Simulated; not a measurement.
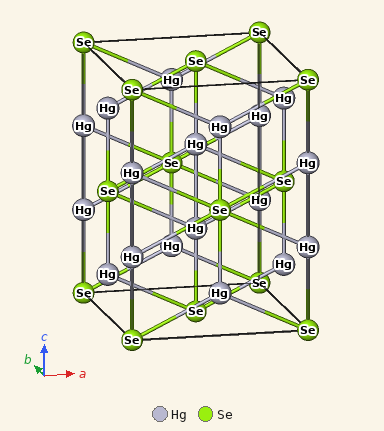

Ball-and-stick drawing of the structure, looking slightly off an axis. The conventional unit cell is drawn as a box. Cell: a = 5.84 Å, b = 6.67 Å, c = 8.31 Å, α = 90.00°, β = 90.00°, γ = 90.00°.

The starting point was a random cell made by a generator, so it need not be a real form of the compound. Earlier steps of the study, as a rule a relaxation of our own, may have changed the cell and positions, so they can lie some per cent off the listed ones. An electronic-structure calculation with the program was run on it.

Summary of the structure:

The structure is one of Hg$_{2}$Se. The symmetry is that of Fmmm (No. 69), on a face-centred orthorhombic lattice. Content of the cell: 8 Hg, 4 Se (Z = 4). Counting atoms within bonding range gives coordination numbers of Hg 4 and Se 6.

Run with DFT PBE, scalar-relativistic, plane waves, PAW and these settings: 420 eV cutoff, k-points about 0.13 Å⁻¹ apart, Gaussian smearing of 0.1 eV, no spin polarisation.

What does the calculation say: metal or gapped?

No gap: in this calculation bands cross the Fermi level.

List the Bader charges.

Hg +0.18 e; Se -0.36 e.

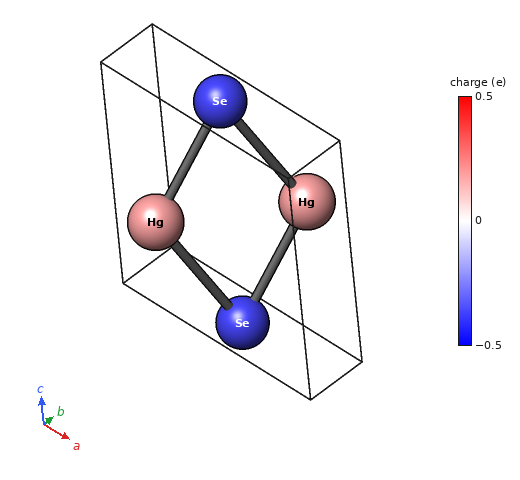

The atoms coloured by those charges. The run's cell of 3 atoms is drawn in a reduced setting, so axes and origin can differ from the first picture.

Is this an equilibrium geometry for the method given?

Yes. All forces vanish to within 0.01 eV/Å. The pressure is 0.0 GPa, close to zero.

The PBE single point behind this (3 atoms in its input) took 41 s of wall time on one thread of AMD EPYC 9R45 (Zen 5), with a peak memory of 1.2 GiB. Command: `dft run input.yaml --threads 1 --pin off --max-ram 2560MiB --backend cpu --events-out ev --progress --plain --runs-dir out`. The host was shared, so the time is rough. The program was a development build.
